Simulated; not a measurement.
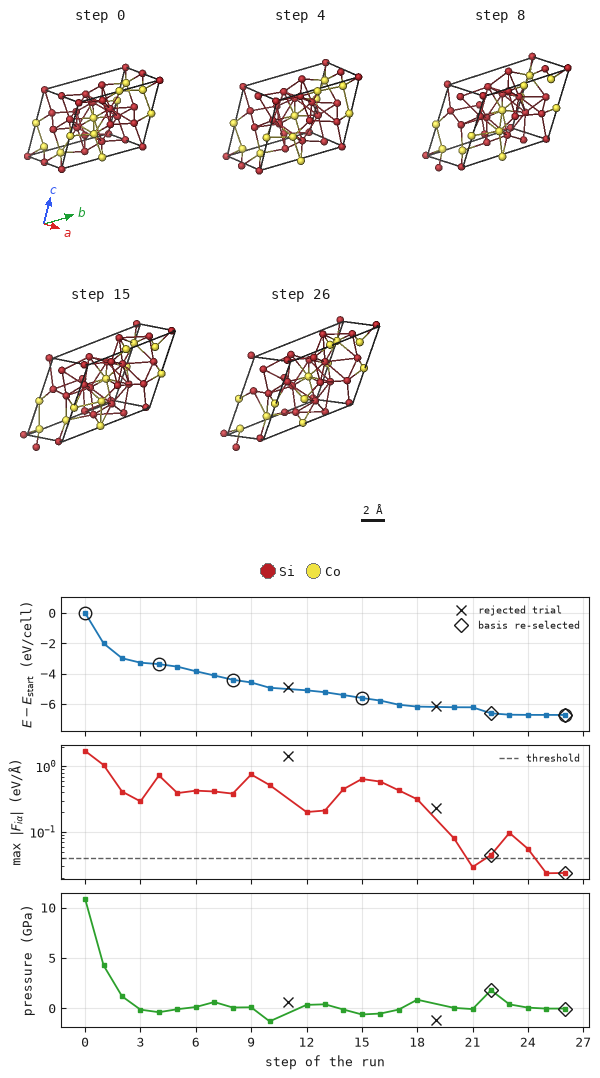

Frames of a relaxation of crystalline CoSi₂ (a generated structure, set up in P1) (coarse preliminary run), marked on the history of the run. A ball-and-stick model of the cell of the calculation, reduced to other axes, seen slightly off an axis. Lengths and directions refer to the drawn axes.

Case: Co and Si exchanged on 5 pairs of sites drawn at random in a supercell of the crystal.

All numbers below come from DFT PBE, scalar-relativistic, plane waves, PAW. (plane-wave cutoff 420 eV; k-point mesh 2 × 2 × 2; occupations gaussian; smearing width 0.1 eV; mesh shifted by (0.5, 0.5, 0.5); collinear spin; cell and atoms relaxed; force threshold 0.04 eV/Å; at most 50 steps)

### Describe the path.

The energy falls by 6.716 eV per cell of the calculation in 22 accepted moves (26 points after the start). Largest force component: 1.7 eV/Å at the start, 0.024 eV/Å at the end. The pressure goes from 10.86 to −0.02 GPa. The line search rejected the trial steps at points 11, 19 of the run, counted from 0. The SCF was repeated twice at an unchanged geometry on a basis and grid sized afresh for the cell, which shifted the energy by 0.396 eV per cell of the calculation at most. A Si atom moves most relative to the cell: 1.28 Å along [0 −1 −1]. By element the largest moves are Si 1.28 Å, Co 0.87 Å. Cell: a 7.580 → 7.037 Å (−7.2 %), b = c 7.580 → 8.637 Å (+13.9 %), α 60.0° → 50.3°, β 60.0° → 56.8°, γ 60.0° → 56.8°. Volume +4.4 %. Among the contacts that change: Co–Si 2.306 → 4.124 Å, Si–Si 2.302 → 4.011 Å, Si–Si 2.325 → 4.011 Å, Co–Si 2.621 → 4.090 Å. Near contacts open, among them: Co–Si (2.31 → 4.12 Å), Si–Si (2.25 → 3.16 Å). Bond angles that change, for instance: Si–Si–Si 177.9° → 102.3°, Si–Si–Si 176.8° → 102.3°, Co–Si–Co 178.9° → 111.9°. The space group (tolerance 0.01 Å) goes from P1 (No. 1) to Cm (No. 8). The program noted that the starting moments weren't kept. The run may lie on a higher electronic state than the lowest, so the end point isn't shown to be the ground-state structure. Energy changes below include the shifts from bases selected anew. From step 0 to 4: a Si atom moves most (0.60 Å), volume +7.5 %, energy −3.367 eV per cell of the calculation. From step 4 to 8: a Si atom moves most (0.54 Å), volume +0.4 %, energy −1.030 eV per cell of the calculation. From step 8 to 15: a Si atom moves most (0.71 Å), volume −3.6 %, energy −1.200 eV per cell of the calculation. From step 15 to 26: a Co atom moves most (0.43 Å), volume +0.4 %, energy −1.119 eV per cell of the calculation.

```tsv
step	E − E(0), meV/atom	largest force component, eV/Å	pressure, GPa	volume, Å³/atom	note
0	0.00	1.7154	10.86	12.831	
1	-83.36	1.0481	4.27	13.274	
2	-124.07	0.4131	1.20	13.545	
3	-136.31	0.2925	-0.12	13.705	
4	-140.29	0.7264	-0.38	13.791	
5	-147.25	0.3915	-0.08	13.770	
6	-159.87	0.4260	0.14	13.773	
7	-171.46	0.4140	0.63	13.768	
8	-183.19	0.3839	0.09	13.846	
9	-190.60	0.7519	0.11	13.845	
10	-205.15	0.5185	-1.29	13.832	
11	-202.31	1.4185	0.60	13.543	rejected
12	-212.18	0.2012	0.35	13.630	
13	-217.42	0.2122	0.41	13.555	
14	-225.10	0.4489	-0.11	13.478	
15	-233.21	0.6422	-0.60	13.349	
16	-240.41	0.5853	-0.51	13.309	
17	-251.75	0.4311	-0.12	13.279	
18	-256.97	0.3151	0.86	13.214	
19	-256.18	0.2351	-1.11	13.336	rejected
20	-258.72	0.0797	0.05	13.260	
21	-258.84	0.0292	-0.07	13.263	
22	-275.33	0.0446	1.80	13.263	same geometry, new basis
23	-279.22	0.0968	0.40	13.369	
24	-279.68	0.0554	0.08	13.395	
25	-279.75	0.0235	-0.02	13.400	
26	-279.85	0.0237	-0.02	13.400	same geometry, new basis
```

Time and hardware: the PBE cell relaxation behind this (24 atoms in its input) took 10 min of wall time on 4 threads of Intel Xeon 6975P-C (Granite Rapids), with a peak memory of 1.8 GiB. Launch command: `dft run input.yaml --threads 4 --pin off --max-ram 9216MiB --backend cpu --events-out ev --progress --plain --runs-dir out`. The host was shared, and the program was a development build.
